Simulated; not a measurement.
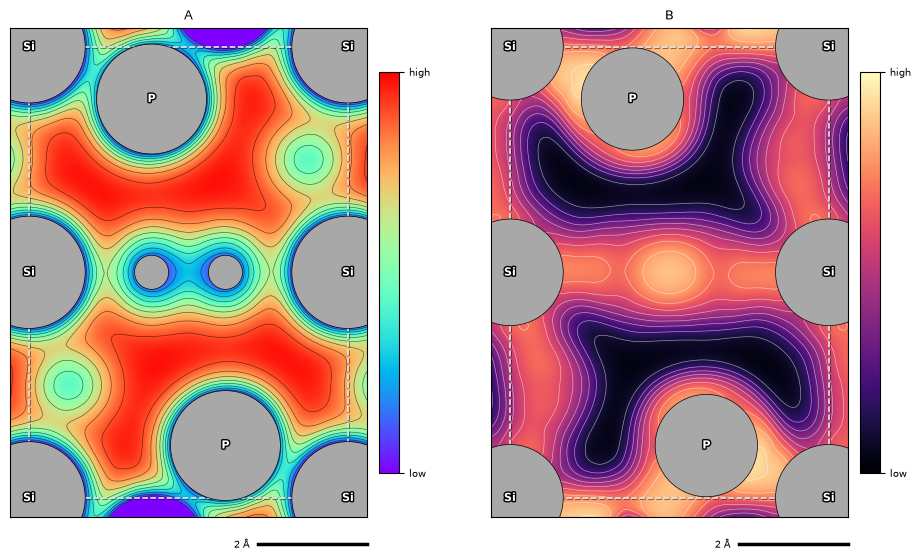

SiP$_{2}$: 2 fields on the (110) plane of the conventional cell, with unlabelled colour scales. Grey discs cover the atomic cores.

Space group Pa-3; built by placing these elements on a known structure type; not relaxed (largest force 1.4 eV/Å); computed pressure about −8 GPa in this cell.

Level of theory: DFT, PAW plane waves, r2SCAN.

> Match the panels to the quantities (electron localisation function and electrostatic potential energy of an electron).

Panel A: electrostatic potential energy of an electron (low next to the atoms, rising into the space between them). Panel B: electron localisation function. From the grid: Si–P (2.44 Å): the ELF peaks at about 0.95 between the atoms.

Run time: the run behind this (12 atoms in its input) took 1.9 min (wall time) on one thread (processor not recorded). The program was a development build.
